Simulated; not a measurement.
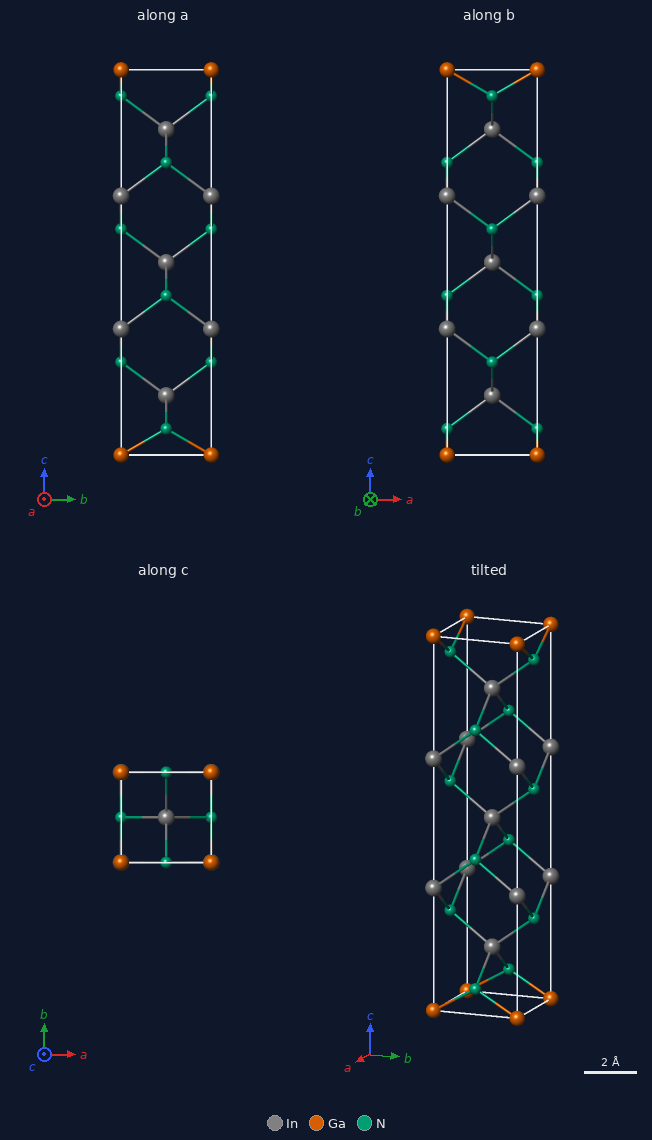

The crystal in a ball-and-stick representation, seen along the a axis, along the b axis, along the c axis and slightly off an axis. Lines trace the edges of the conventional unit cell.

Lattice parameters: a = 3.5033 Å, b = 3.5033 Å, c = 14.9582 Å, α = 90.000°, β = 90.000°, γ = 90.000°.

Question: Transcribe the picture into a CIF with its space group and independent sites, with free fractional coordinates to two decimals.

Answer:
```cif
data_structure
_symmetry_space_group_name_H-M 'P -4 m 2'
_symmetry_Int_Tables_number 115
_cell_length_a 3.5033
_cell_length_b 3.5033
_cell_length_c 14.9582
_cell_angle_alpha 90.000
_cell_angle_beta 90.000
_cell_angle_gamma 90.000
_cell_volume 183.58
loop_
_atom_site_label
_atom_site_type_symbol
_atom_site_symmetry_multiplicity
_atom_site_Wyckoff_symbol
_atom_site_fract_x
_atom_site_fract_y
_atom_site_fract_z
_atom_site_occupancy
In1 In 2 f 0.50 0.50 0.15 1
In2 In 2 e 0.00 0.00 0.33 1
In3 In 1 c 0.50 0.50 0.50 1
Ga1 Ga 1 a 0.00 0.00 0.00 1
N1 N 2 g 0.50 0.00 0.24 1
N2 N 2 g 0.00 0.50 0.41 1
N3 N 2 g 0.50 0.00 0.93 1
```

The model was built from a structure type filled with these elements by a generator (whether the compound takes this form wasn't checked). It is drawn as it came out of a relaxation with the program, DFT PBE, scalar-relativistic, plane waves, PAW.

Timing: the PBE cell relaxation behind this (12 atoms in its input) took 9.2 min of wall time on one thread of Intel Xeon at 2.5 GHz (Skylake/Cascade Lake), with a peak memory of 0.82 GiB. Launch command: `dft run input.yaml --threads 1 --pin off --max-ram 2560MiB --backend cpu --events-out ev --progress --plain --runs-dir out`. The host was shared, so the time is rough. The program was a development build.
